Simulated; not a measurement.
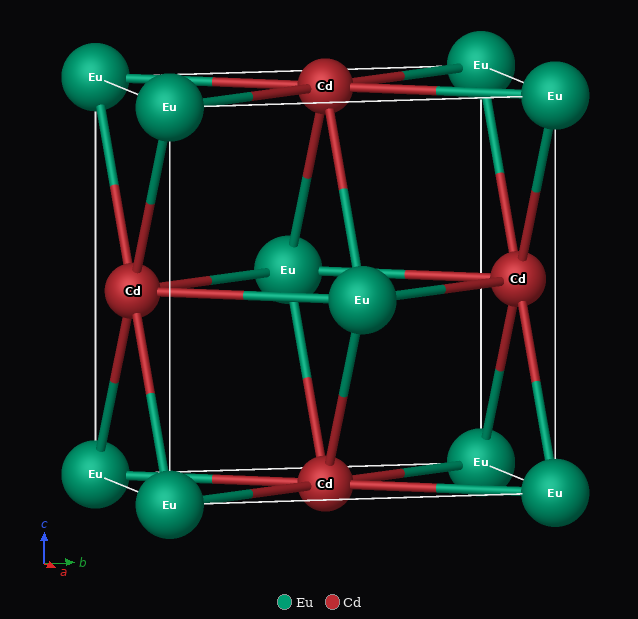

Ball-and-stick drawing of the structure, looking slightly off an axis. One unit cell is framed, with atoms on its boundary repeated.

EuCd, a = 3.901 Å, b = 5.576 Å, c = 5.576 Å, α = 90.00°, β = 90.00°, γ = 90.00°. Strictly the space group is P4/mmm (No. 123, within 0.01 Å). It is a distorted form of a primitive cubic structure, space group Pm-3m (No. 221) within 0.25 Å: caesium chloride (CsCl, B2) type. The model was built from a structure type filled with these elements by a generator (whether the compound takes this form wasn't checked). Earlier steps of the study, as a rule a relaxation of our own, may have changed the cell and positions, so they can lie some per cent off the listed ones. It was run through an electronic-structure code as a DFT input.

This one geometry was computed with an electronic-structure code (DFT, plane waves, PAW) at four levels of theory: r2SCAN, LDA, PBE and PBEsol.

Which level gives the highest pressure at this volume, and what does that say about its equilibrium volume?

Highest: PBE (0.0 GPa), which points to the largest equilibrium volume. Lowest, with the smallest volume: LDA (-4.3 GPa). Levels within 0.5 GPa of each other can't be told apart.

How does the band gap change with the level of theory?

All levels give a metal.

Collect the results in a table.

| level | cutoff (eV) | k-mesh of the run's cell | gap (eV) | pressure (GPa) | absolute moment (μB/atom) |
| --- | --- | --- | --- | --- | --- |
| r2SCAN | 500 | 10×10×5 | metal | -0.6 | 3.70 |
| LDA | 420 | 10×10×5 | metal | -4.3 | 3.57 |
| PBE | 420 | 10×10×5 | metal | 0.0 | 3.61 |
| PBEsol | 420 | 10×10×5 | metal | -2.4 | 3.60 |

Gaps are taken on the k-mesh, the band path or extra points of each run.

Time and hardware: 4 timed runs behind this (inputs of 4 atoms) took 35 s to 4.4 min of wall time each, on 2 threads of Arm Neoverse V2. Of these: PBEsol single point, 35 s; LDA single point, 37 s; r2SCAN single point, 81 s. Launch command: `dft run input.yaml --threads 2 --pin off --max-ram 2662MiB --backend cpu --events-out ev --progress --plain --runs-dir out`. The times give a sense of scale, and aren't a controlled comparison. The hosts were shared, and the program was a development build.
